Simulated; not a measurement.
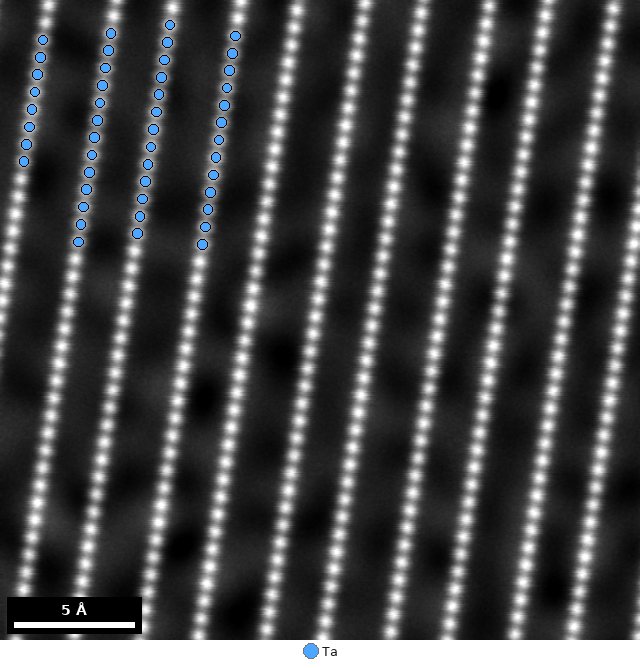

Dark-field STEM-like image of Ta (Fmmm, No. 69) along [120]. Simulation: incoherent imaging, intensity Z^1.6 per atom, probe width 0.50 Å, thin sample. The probe carries 25 % of its weight in a tail 2.5 times as wide. Shot noise, a slight drift and the speckle of an amorphous layer were added. Structure used: coordinates from a relaxation with the program, DFT r2SCAN, scalar-relativistic, plane waves, PAW; the starting structure was generated, so it need not be a known form of this composition.

Coloured dots in one corner mark the columns of the model.

**Interpret the image.**

The columns repeat on a rectangular net of 0.73 × 5.10 Å (plane group p2mm). All columns are alike (Ta). The shortest distance between visible columns is 0.73 Å in projection. Along the beam the structure repeats every 10.13 Å (by the cell; the image doesn't show it).

Run time: the r2SCAN cell relaxation behind this (2 atoms in its input) took 99 s of wall time on 4 threads (processor not recorded). The program was a development build.
